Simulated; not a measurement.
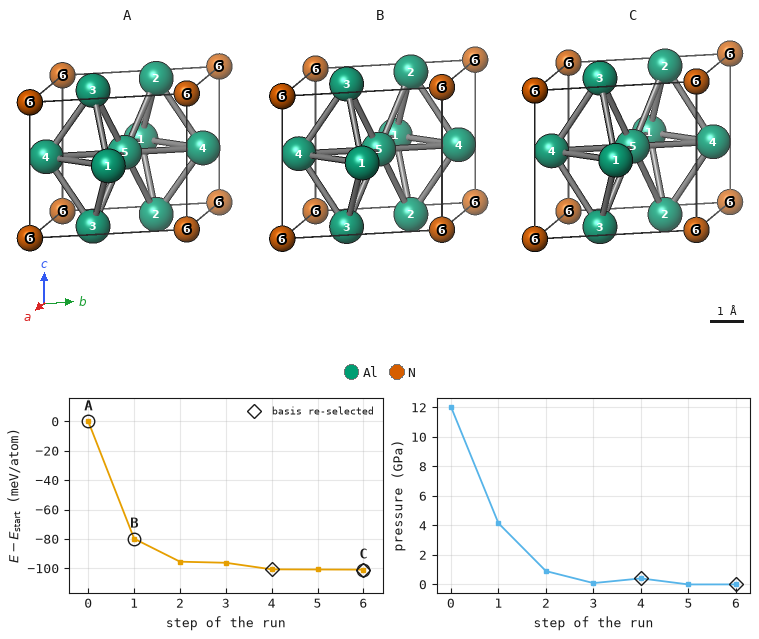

Frames of a relaxation of crystalline Al5N (a generated structure, set up in P6/mmm) (coarse preliminary run), marked on the history of the run. A ball-and-stick model of the cell of the calculation, seen slightly off an axis.

Theory: DFT PBE, scalar-relativistic, plane waves, PAW. (plane-wave cutoff 420 eV; k-point mesh 6 × 6 × 4; occupations gaussian; smearing width 0.1 eV; collinear spin; cell and atoms relaxed; force threshold 0.04 eV/Å; at most 70 steps)

What happens along the run?

After 4 accepted moves (6 points after the start) the energy has fallen by 101 meV per atom. All forces vanish by symmetry, so only the cell relaxes. The pressure goes from 12.06 to 0.00 GPa. At 2 points the geometry stayed and the basis and grid were re-selected for the new cell (energy shift of 4.5 meV per atom at most each time). The atoms keep their places relative to the cell (all moves are under 0.005 Å). The drawn cell changes as follows: a = b 5.075 → 5.227 Å (+3.0 %), c 4.225 → 4.618 Å (+9.3 %); the volume changes by +15.9 %. Near-neighbour distances that change, for instance: Al1–Al2 2.571 → 2.758 Å, Al1–Al4 2.538 → 2.614 Å. Among the angles between lasting bonds that change: Al1–Al3–Al1 110.5° → 113.7°, Al1–Al3–Al4 59.1° → 56.6°. The space group stays P6/mmm (No. 191). Energy changes below include the shifts from bases selected anew. From step 0 to 1: volume +8.7 %, energy −79.8 meV per atom. From step 1 to 6: volume +6.7 %, energy −21.0 meV per atom.

| step | E − E(0), meV/atom | pressure, GPa | volume, Å³/atom | note |
| --- | --- | --- | --- | --- |
| 0 | 0.00 | 12.06 | 15.709 |  |
| 1 | -79.80 | 4.15 | 17.070 |  |
| 2 | -95.44 | 0.91 | 17.857 |  |
| 3 | -96.18 | 0.09 | 18.087 |  |
| 4 | -100.66 | 0.41 | 18.087 | same geometry, new basis |
| 5 | -100.76 | 0.00 | 18.213 |  |
| 6 | -100.84 | 0.00 | 18.213 | same geometry, new basis |

Limits of the set-up: the k-point mesh may be coarse for a cell with partly filled bands.

The PBE cell relaxation behind this (6 atoms in its input) needed 43 s (wall time) on one thread of Intel Xeon at 2.7 GHz, with a peak memory of 0.41 GiB. The command was `dft run input.yaml --threads 1 --pin off --max-ram 2560MiB --backend cpu --events-out ev --progress --plain --runs-dir out`. The host was shared, so the time is rough. The program was a development build.
